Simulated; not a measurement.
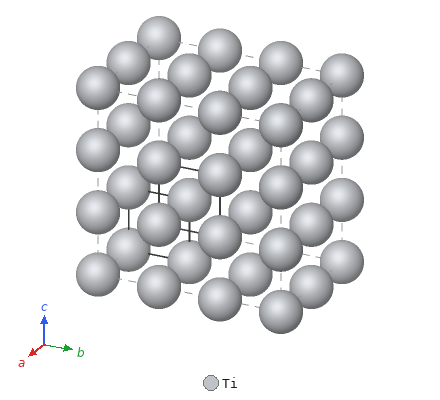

Ti (Pm-3m, No. 221): the geometry relaxed with DFT, LDA (PW92), plane waves (420 eV) with PAW, scalar-relativistic; the starting structure was generated, so it need not be a known form of this composition.

Space group Pm-3m (No. 221). a = 2.556 Å, b = 2.556 Å, c = 2.556 Å, α = 90.00°, β = 90.00°, γ = 90.00°
```tsv
atom	site	symmetry	x	y	z
Ti	1a	m-3m	0.0000	0.0000	0.0000
```

**What will a Z-contrast image along [211] show? The image is simulated as a sum over atoms of Z^1.7, blurred by a 0.75 Å probe (no channelling).**

The columns repeat on a rectangular net of 1.48 × 1.81 Å (plane group p2mm). All columns are alike (Ti). The shortest distance between visible columns is 1.48 Å in projection. Along the beam the structure repeats every 6.26 Å (by the cell; the image doesn't show it).

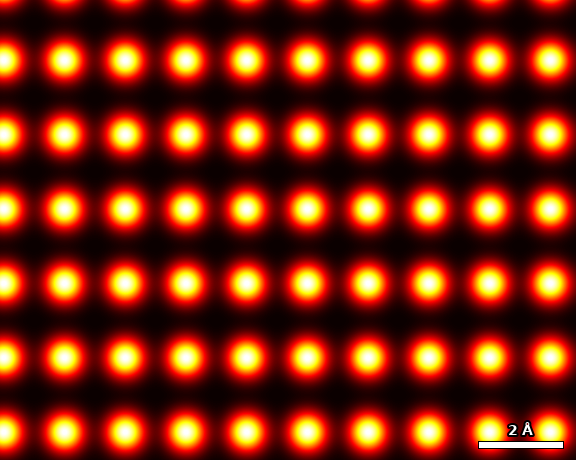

The simulated image.

Run time: the run behind this took 2.6 s of wall time on 2 threads (processor not recorded). The program was a development build.
